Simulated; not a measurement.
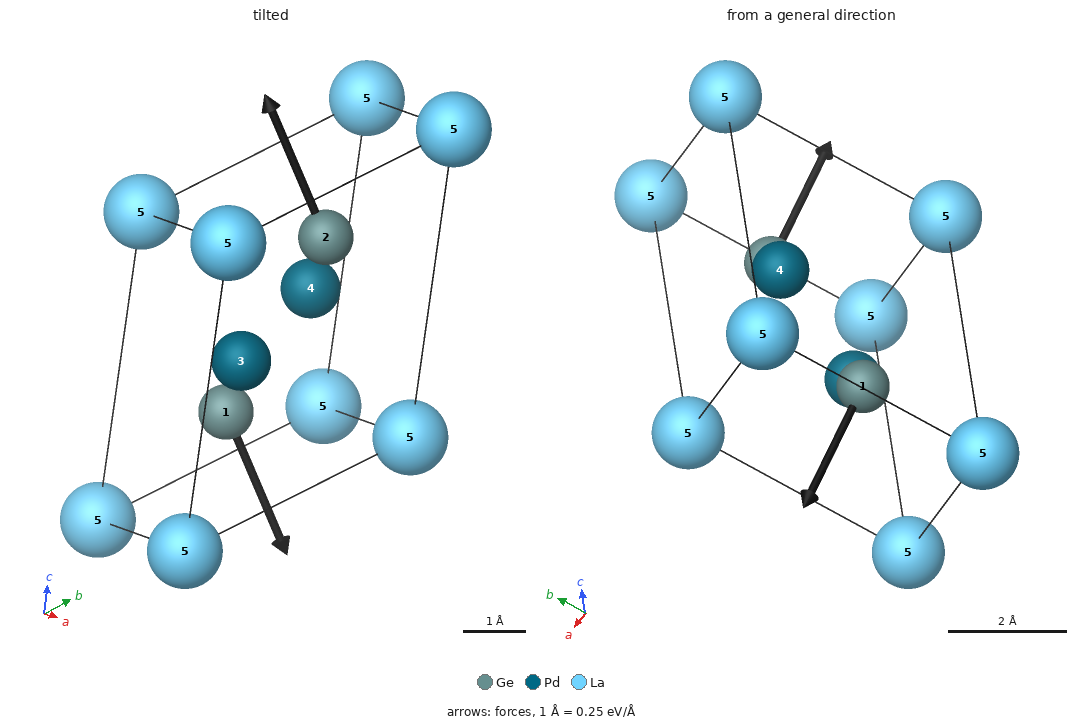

Structure drawing (spheres-only), viewed slightly off an axis and from a general direction. The frame is the simulation cell; atoms at its boundary are shown with their periodic copies. The arrows are the computed forces on the atoms.

System: LaGe2Pd2. The numbers come from DFT, PAW plane waves, PBE, spin-orbit, using an energy cutoff of 420 eV, k-points on a 7×7×6 grid, Fermi-Dirac smearing of 0.1 eV, spinor wavefunctions.

Question: Is this an equilibrium geometry?

Answer: No. The atoms still feel forces of up to about 0.55 eV/Å, far above a usual threshold of 0.01 to 0.03 eV/Å.

Question: Identify the atom with the maximum force.

Answer: Ge1 and Ge2, about 0.55 eV/Å.

Note that this is a generated cell, made by putting these elements into a known structure type (the compound may or may not exist in this form), and that it hasn't been relaxed. It was run through an electronic-structure code as a DFT input.

The run behind this (5 atoms in its input) took 6 min of wall time on 2 threads (processor not recorded). The program was a development build.
